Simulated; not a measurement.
System: Mg, space group Fm-3m (No. 225) (one of a set of cubic test structures, which need not be the stable phase).

Input of one of the runs behind the figure:
```
crystal:
  lattice:
    - [0.0, 2.245772664459, 2.245772664459]
    - [2.245772664459, 0.0, 2.245772664459]
    - [2.245772664459, 2.245772664459, 0.0]
  atoms:
    - { symbol: Mg, position: [0, 0, 0] }
kpoints:
  mp_grid: { grid: [13, 13, 13] }
hamiltonian:
  xc: r2scan
  pseudopotentials:
    kind: all_electron
    nuclear_model: point
    lapw: { basis_error: "0.25 meV" }
scf:
  occupations: { method: fermi_dirac, width: 0.1 }
  convergence: { dr2_threshold: "1e-9 eV" }
  max_iter: 300
output:
  forces: true
  stress: true
```

Command:
```bash
dft run input.yaml --threads 2
```

Method: equation of state of a cubic crystal from periodic Kohn-Sham density functional theory without spin, third-order Birch-Murnaghan fit to the free energies; pressure of the converged LAPW basis (development build). Level: r2SCAN.

- structure type: fcc
- atoms in cell: 1
- space group number: 225
- lattice centring: face-centred primitive
- k mesh: 13×13×13
- occupation method: Fermi–Dirac
- occupation width: 0.1 eV
- datasets: all-electron LAPW
- density tolerance: 1e−09 eV
- bands: 9
- dirac inner shells: no
- nucleus: point
- search for lower states: default

Describe the result: the energy above the lowest point and pressure against volume. The volume takes the values 21.27, 21.96, 22.65, 23.35, 24.04 Å³/atom.

A third-order Birch–Murnaghan fit gives V0 = 22.75 Å³/atom, B0 = 38.7 GPa and B′ = 3.7. The energy above the lowest point is 13.0 meV/atom at volume 21.27 Å³/atom and 8.0 meV/atom at 24.04 Å³/atom; the lowest computed point is at volume 22.65 Å³/atom (0.0 meV/atom), and no other minimum shows among the points. The pressure falls from 2.970 GPa at volume 21.27 Å³/atom to −1.916 GPa at 24.04 Å³/atom, and changes sign near 22.76 Å³/atom.

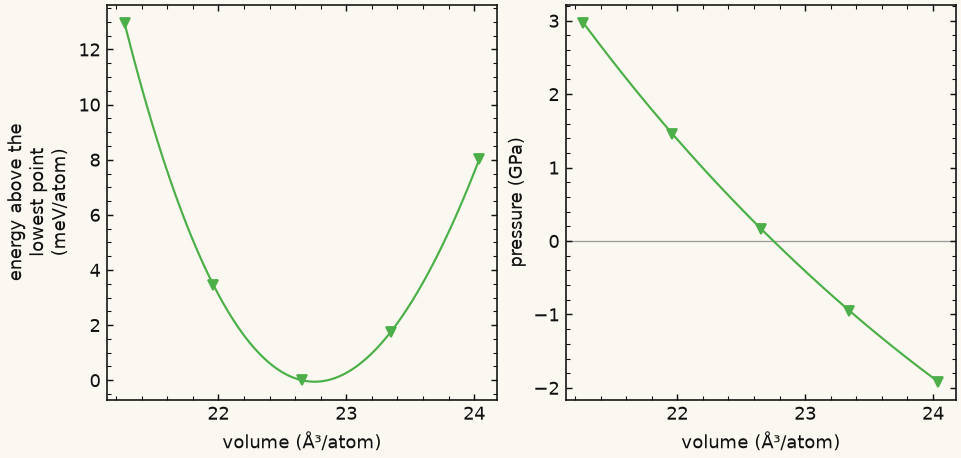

Caveats: cubic model structure, not the ambient form.
